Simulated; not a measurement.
Co (Pm-3m, No. 221): the input geometry of an electronic-structure calculation (not necessarily at equilibrium); the starting structure was generated, so it need not be a known form of this composition.

```cif
data_structure
_symmetry_space_group_name_H-M 'P 1'
_symmetry_Int_Tables_number 1
_cell_length_a 2.3058
_cell_length_b 2.3058
_cell_length_c 2.3058
_cell_angle_alpha 90.000
_cell_angle_beta 90.000
_cell_angle_gamma 90.000
_cell_volume 12.26
loop_
_atom_site_label
_atom_site_type_symbol
_atom_site_fract_x
_atom_site_fract_y
_atom_site_fract_z
_atom_site_occupancy
Co1 Co 0.00000 0.00000 0.00000 1
```

**What will a map of the projected electrostatic potential along [211] show? Computed as the sum of neutral-atom potentials (tabulated electron scattering factors, B = 0.8 Å²) projected along the beam and smoothed by 0.25 Å; brighter is more positive. The display is stretched by a gamma of 0.6; percentages refer to the linear signal.**

The projected structure repeats with a cell of 1.33 × 1.63 Å, 90°. All columns are alike (Co). The shortest distance between visible columns is 1.33 Å in projection. Along the beam the structure repeats every 5.65 Å (by the cell; the image doesn't show it).

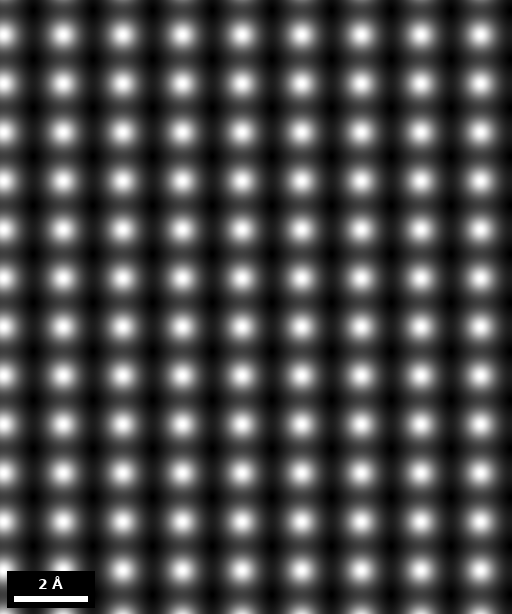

The simulated image.

**What mean inner potential do neutral atoms give for this crystal?**

About 27 V (the sum of the forward scattering factors over the cell volume; bonding usually lowers the true value).

Time and hardware: the calculation behind this needed 2 s of wall time on 2 threads (processor not recorded). The program was a development build.
